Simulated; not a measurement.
SiTe2 (space group R-3m, No. 166). Coordinates: the input geometry of an electronic-structure calculation (not necessarily at equilibrium); the starting structure was generated, so it need not be a known form of this composition.

```cif
data_structure
_symmetry_space_group_name_H-M 'R-3m:H'
_symmetry_Int_Tables_number 166
_cell_length_a 3.7754
_cell_length_b 3.7754
_cell_length_c 20.6376
_cell_angle_alpha 90.000
_cell_angle_beta 90.000
_cell_angle_gamma 120.000
_cell_volume 254.75
loop_
_atom_site_label
_atom_site_type_symbol
_atom_site_symmetry_multiplicity
_atom_site_Wyckoff_symbol
_atom_site_fract_x
_atom_site_fract_y
_atom_site_fract_z
_atom_site_occupancy
Si1 Si 3 a 0.00000 0.00000 0.00000 1
Te1 Te 6 c 0.00000 0.00000 0.25520 1
```

Describe how the polyhedra about Si are linked (bonds: Si–Te below 3.1 Å).

Si: SiTe6 octahedron, sharing edges with six neighbours.

They form layers of edge-sharing octahedra parallel to (001).

Centre to centre across a shared edge: 3.78 Å.

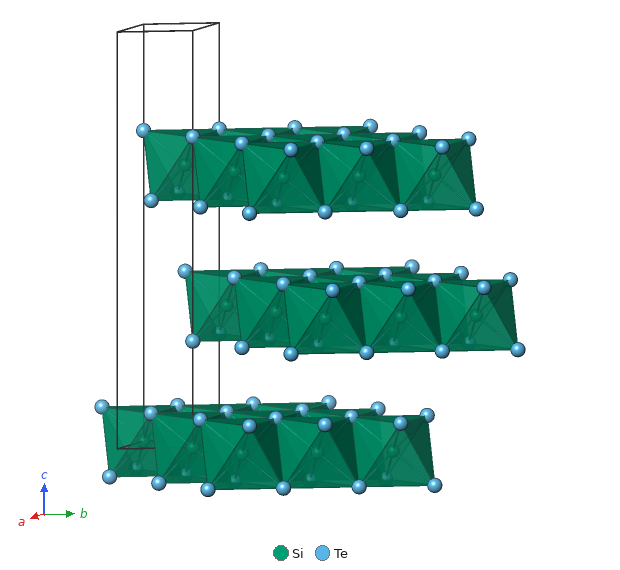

Polyhedra are drawn about Si (bonds: Si–Te below 3.1 Å); other atoms are plain spheres.

Time and hardware: the PBE single point behind this (3 atoms in its input) took 1.6 s (wall time) on 4 threads of Arm Neoverse N1, with a peak memory of 0.39 GiB. The host was shared, so the time is rough. The program was a development build.
